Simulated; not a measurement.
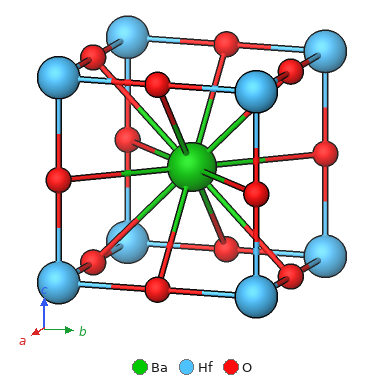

System: BaHfO₃, space group Pm-3m (No. 221) (cell built by us, not taken from a database). The picture shows the cell.

Input file:
```
crystal:
  lattice:
    - [4.2061580908, 0.0, 0.0]
    - [0.0, 4.2061580908, 0.0]
    - [0.0, 0.0, 4.2061580908]
  atoms:
    - { symbol: Ba, position: [0.5, 0.5, 0.5] }
    - { symbol: Hf, position: [0.0, 0.0, 0.0] }
    - { symbol: O, position: [0.0, 0.5, 0.0] }
    - { symbol: O, position: [0.0, 0.0, 0.5] }
    - { symbol: O, position: [0.5, 0.0, 0.0] }
basis:
  ecutwfc: 420
kpoints:
  mp_grid: { grid: [6, 6, 6] }
hamiltonian:
  xc: pbe
scf:
  occupations: { method: fixed }
output:
  eigenvalues: true
phonons:
  method: dfpt
  dielectric: true
  rigid_motions: translations
  eigenvectors: true
  qmesh: [2, 2, 2]
  temperatures: { t_max: 1000, t_step: 100 }
  qpath:
    path:
      - [[0.0, 0.0, 0.0], [0.0, 0.5, 0.0], [0.5, 0.5, 0.0], [0.0, 0.0, 0.0], [0.5, 0.5, 0.5], [0.0, 0.5, 0.0]]
      - [[0.5, 0.5, 0.5], [0.5, 0.5, 0.0]]
    npoints: 8
```

Launched with:
```bash
dft run input.yaml --threads 1 --pin off --max-ram 2560MiB --backend cpu --events-out ev --progress --plain --runs-dir out
```

How it was computed, with an electronic-structure code: harmonic phonon frequencies at the irreducible points of a q mesh with atoms at rest in the given cell, q in fractions of the reciprocal cell vectors, no long-range term at q = 0, imaginary frequencies are negative, the first points where there are many; plane waves with PAW datasets. Level: PBE, no spin polarisation.

```json
{"setting": "wave cutoff", "value": "420 eV"}
{"setting": "k mesh", "value": "6×6×6"}
{"setting": "occupations", "value": "fixed"}
{"setting": "pressure", "value": "0 GPa"}
{"setting": "phonon method", "value": "linear response"}
{"setting": "q mesh", "value": "2×2×2"}
```

What does the calculation give for the phonon frequencies at several wave vectors (in fractions of the reciprocal vectors of the given cell)?

No frequency is imaginary, so the structure is stable to these displacements at the wave vectors computed. The highest mode among the wave vectors computed lies at 782.8 cm⁻¹, at (−0.5 −0.5 −0.5) (at the zone centre itself the field of polar modes is left out).

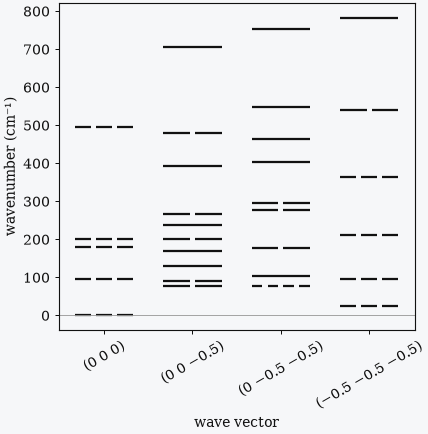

Imaginary frequencies are drawn as negative.

The PBE phonon run behind this needed 9.9 min (wall time) on one thread of Arm Neoverse V1, with a peak memory of 1.2 GiB. The host was shared, so the time is rough. The program was a development build.
